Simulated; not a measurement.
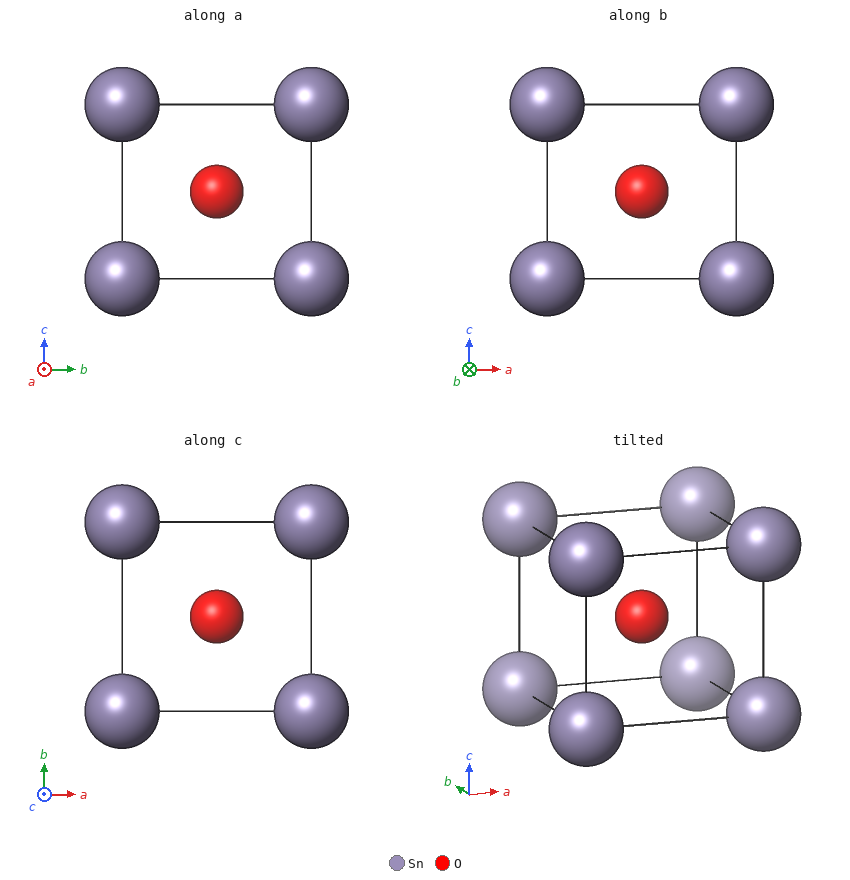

We look at a spheres-only model of the crystal along the a axis, along the b axis, along the c axis and slightly off an axis. Atoms at the boundary of the conventional unit cell (the box) are drawn once for each face, edge or corner they touch.

Lattice parameters: a = 3.272 Å, b = 3.272 Å, c = 3.011 Å, α = 90.00°, β = 90.00°, γ = 90.00°.

Transcribe the picture into a table of Wyckoff sites.

Space group P4/mmm (No. 123).
```tsv
atom	site	x	y	z
Sn	1a	0.0000	0.0000	0.0000
O	1d	0.5000	0.5000	0.5000
```

Source of the structure: a structure type filled with these elements by a generator (whether the compound takes this form wasn't checked). The cell was then strained or its atoms displaced on purpose. It was the input of a calculation with the program.

At this level of theory the cell isn't at rest (stretched, at -4 GPa), so its distances can differ from those at equilibrium, the more so the softer the solid.

Timing: the PBE single point behind this (2 atoms in its input) took 2.1 s of wall time on 4 threads (processor not recorded). Command: `dft run input.yaml --threads 4 --pin off --max-ram 3686MiB --backend cpu --events-out ev --progress --plain --runs-dir out`. The program was a development build.
